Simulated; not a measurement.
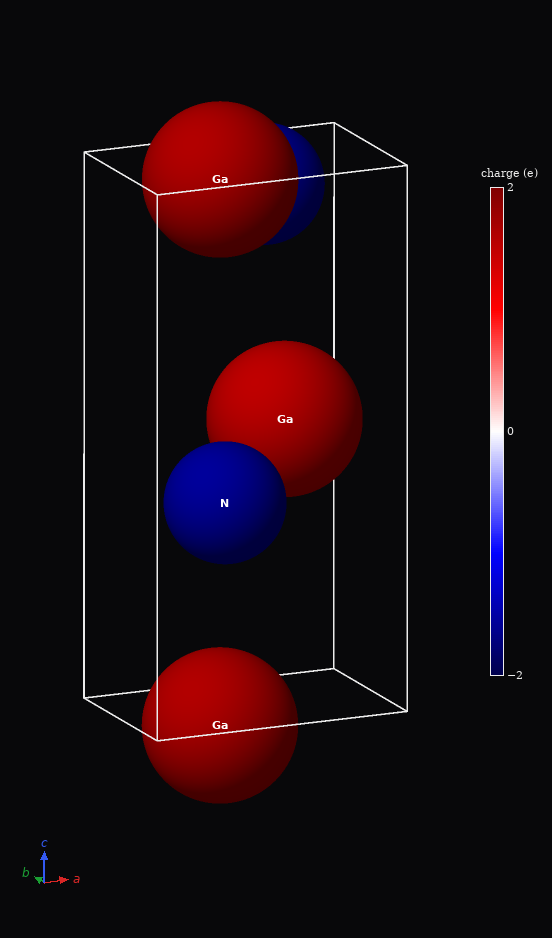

The figure gives a spheres-only picture of the atoms, viewed slightly off an axis. Atoms at the boundary of the simulation cell (the box) are drawn once for each face, edge or corner they touch. The atoms of this GaN cell are coloured by their Bader charge.

The numbers come from DFT, PAW plane waves, PBE, using a kinetic-energy cutoff of 420 eV, a 7×7×4 k-point grid, Fermi-Dirac smearing of 0.1 eV, no spin polarisation. The pressure of the cell is 35 GPa.

Q: Who donates electrons here and who accepts them?

A: Most positive: Ga; most negative: N. Charges: about Ga +1.5 to +1.6 e; N -1.6 e.

Note that this is a known structure type with the cell strained and the atoms shaken on purpose, and that it hasn't been relaxed. The program was used for an electronic-structure calculation on it.

At this level of theory the cell isn't at rest (compressed, at 35 GPa and force components up to 5.1 eV/Å), so its distances can differ from those at equilibrium, the more so the softer the solid.

The run behind this (4 atoms in its input) took 52 s on 2 threads (processor not recorded). The program was a development build.
